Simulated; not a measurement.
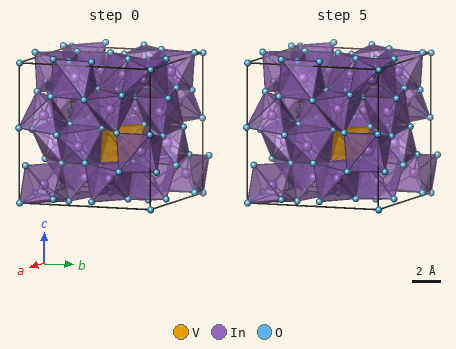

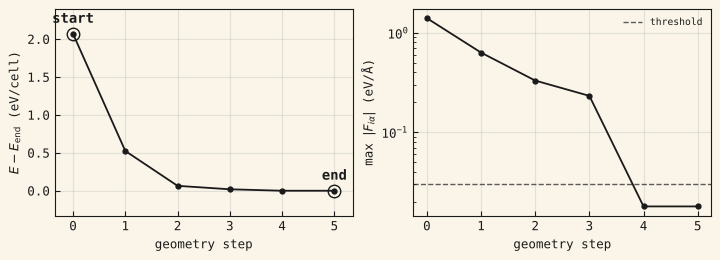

First and last geometry of a relaxation of a defect cell of composition VIn31O48, with the history of the run. The picture is a polyhedral view of the cell of the calculation (origin shifted), seen slightly off an axis.

All numbers below come from DFT, PBEsol, PAW, plane waves. Settings: plane-wave cutoff 420 eV; k-point mesh 1 × 1 × 1; mesh shifted by (0.25, 0.25, 0.25); no spin polarisation; atoms relaxed in a fixed cell; force threshold 0.03 eV/Å; at most 80 steps.

### Read the history and describe the run.

It converged. An O atom moves most: 0.30 Å along [2 2 −3]. By element the largest moves are O 0.30 Å, In 0.08 Å, V 0.02 Å. The cell doesn't change. Near-neighbour distances that change, for instance: O–V 2.225 → 1.950 Å, O–V 2.211 → 1.958 Å, O–V 2.189 → 1.948 Å, O–V 2.167 → 1.945 Å. Bond angles that change, for instance: V–O–In 123.4° → 134.5°, In–O–In 127.5° → 117.1°, O–In–O 79.8° → 69.6°. Over 5 geometry steps the energy falls by 2.069 eV per cell of the calculation. Largest force component: 1.4 eV/Å at the start, 0.018 eV/Å at the end.

| step | E − E(0), meV/atom | largest force component, eV/Å |
| --- | --- | --- |
| 0 | 0.00 | 1.4048 |
| 1 | -19.31 | 0.6327 |
| 2 | -25.06 | 0.3308 |
| 3 | -25.63 | 0.2321 |
| 4 | -25.87 | 0.0179 |
| 5 | -25.87 | 0.0179 |

The PBEsol relaxation behind this (80 atoms in its input) took 7.1 s of wall time on one NVIDIA GB200 GPU, with 8 threads of Arm Neoverse V2. Launch command: `dft run in.yaml --threads 8 --pin off --max-ram 118750MiB --runs-dir r --events-out ev --progress --plain --backend cuda --devices 0, --max-vram 170GiB`. The host was shared with other jobs. The program was a development build.
